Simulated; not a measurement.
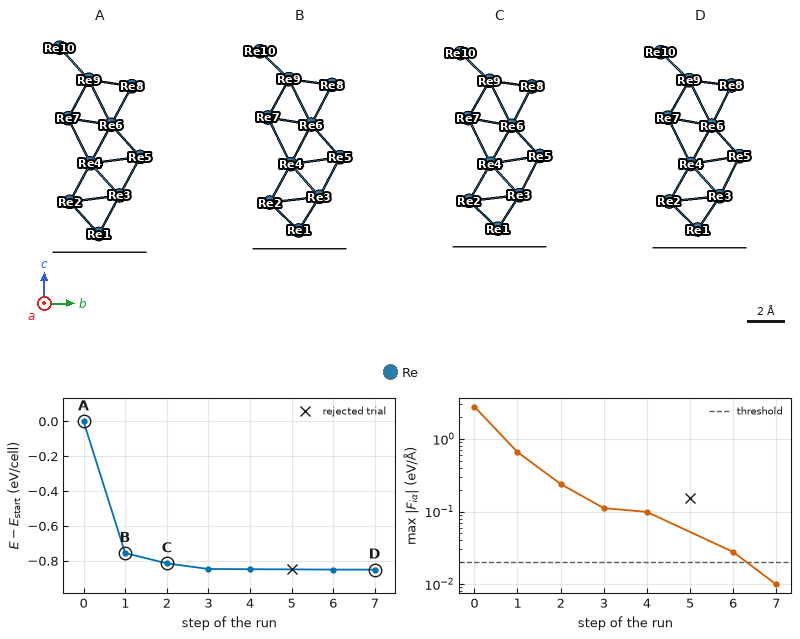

Frames of a relaxation of a slab of composition Re (cut from the P6_3/mmc phase), marked on the history of the run. A ball-and-stick model of the 2 × 1 repeat of the cell, outlined in the plane, without the vacuum, seen along the a axis.

The slab is the (1 0 1) face of Re.

Method: DFT PBE, scalar-relativistic, plane waves, PAW. (plane-wave cutoff 420 eV; k-point mesh 13 × 7 × 1; occupations gaussian; smearing width 0.1 eV; no spin polarisation; dipole correction; atoms relaxed in a fixed cell; force threshold 0.02 eV/Å; at most 60 steps)

**Describe the path.**

After 6 accepted moves (7 points after the start) the energy has fallen by 0.850 eV per cell of the calculation. The largest force component goes from 2.8 to 0.0099 eV/Å. The line search rejected the trial step at point 5 of the run, counted from 0. The largest moves relative to the structure's centre, 0.25 Å, are those of Re1 and Re10. Re10 goes at 13° to the normal (−c side). The cell stays as it was. Near-neighbour distances that change, for instance: Re1–Re3 2.775 → 2.598 Å, Re1–Re2 2.756 → 2.594 Å, Re5–Re6 2.756 → 2.663 Å, Re4–Re7 2.756 → 2.834 Å. Among the angles between lasting bonds that change: Re2–Re1–Re3 90.0° → 98.5°, Re2–Re1–Re2 60.5° → 64.7°, Re1–Re1–Re2 59.8° → 57.6°. The run took 4 min on 4 threads of Intel(R) Xeon(R) Platinum 8488C (Sapphire Rapids) (shared host), peak memory 1.8 GiB. From step 0 to 1: Re atoms move most (0.19 Å), energy −0.755 eV per cell of the calculation. From step 1 to 2: Re atoms move most (0.11 Å), energy −59.1 meV per cell of the calculation. From step 2 to 7: Re atoms move most (0.06 Å), energy −35.9 meV per cell of the calculation.

| step | E − E(0), meV/atom | largest force component, eV/Å | note |
| --- | --- | --- | --- |
| 0 | 0.00 | 2.7843 |  |
| 1 | -75.46 | 0.6585 |  |
| 2 | -81.37 | 0.2395 |  |
| 3 | -84.60 | 0.1115 |  |
| 4 | -84.71 | 0.0987 |  |
| 5 | -84.39 | 0.1512 | rejected |
| 6 | -84.95 | 0.0278 |  |
| 7 | -84.97 | 0.0099 |  |
